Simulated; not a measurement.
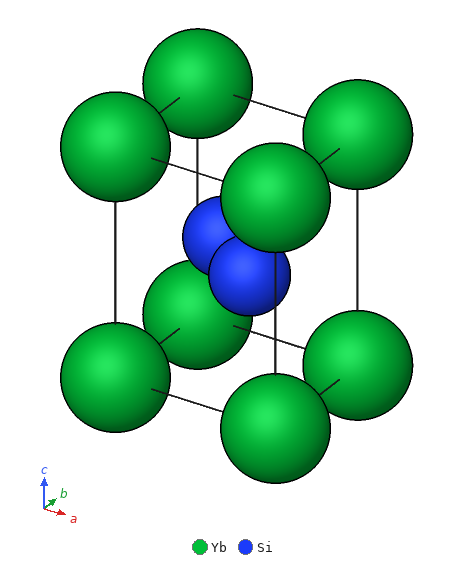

The figure gives a spheres-only picture of the atoms, viewed slightly off an axis. The conventional unit cell is outlined; an atom on or near a face, edge or corner is repeated at each equivalent position.

YbSi₂, AlB₂ type, space group P6/mmm (No. 191), a = 4.045 Å, b = 4.045 Å, c = 3.936 Å, α = 90.00°, β = 90.00°, γ = 120.00°. The structure was taken from a structure type known for this compound. Earlier steps of the study, as a rule a relaxation of our own, may have changed the cell and positions, so they can lie some per cent off the listed ones. It was run through an electronic-structure code as a DFT input.

This one geometry was computed with an electronic-structure code (DFT, plane waves, PAW) at five levels of theory: PBE with spin-orbit coupling, r2SCAN, PBEsol, PBE and LDA.

Question: Which level gives the highest pressure at this volume, and what does that say about its equilibrium volume?

Answer: Highest: PBE with spin-orbit coupling (-0.3 GPa) and PBE (0.0 GPa), which points to the largest equilibrium volume. Lowest, with the smallest volume: LDA (-5.6 GPa). Levels within 0.5 GPa of each other can't be told apart.

Question: How does the band gap change with the level of theory?

Answer: All levels give a metal.

Question: Collect the results in a table.

Answer:
| level | cutoff (eV) | k-mesh of the run's cell | gap (eV) | pressure (GPa) |
| --- | --- | --- | --- | --- |
| PBE with spin-orbit coupling | 420 | 10×10×8 | metal | -0.3 |
| r2SCAN | 500 | 10×10×8 | metal | -1.3 |
| PBEsol | 420 | 10×10×8 | metal | -3.2 |
| PBE | 420 | 10×10×8 | metal | 0.0 |
| LDA | 420 | 10×10×8 | metal | -5.6 |

Gaps are taken on the k-mesh, the band path or extra points of each run.

Wall-clock times with 3 atoms in the input: LDA single point, 2.6 s; PBEsol single point, 2.6 s; r2SCAN single point, 8.2 s; PBE single point, 16 s; PBE single point with spin-orbit coupling, 26 s. They ran on 2 threads of Arm Neoverse V2. Launch command: `dft run input.yaml --threads 2 --pin off --max-ram 2662MiB --backend cpu --events-out ev --progress --plain --runs-dir out`. This isn't a like-for-like benchmark. The hosts were shared with other jobs. The program was a development build.
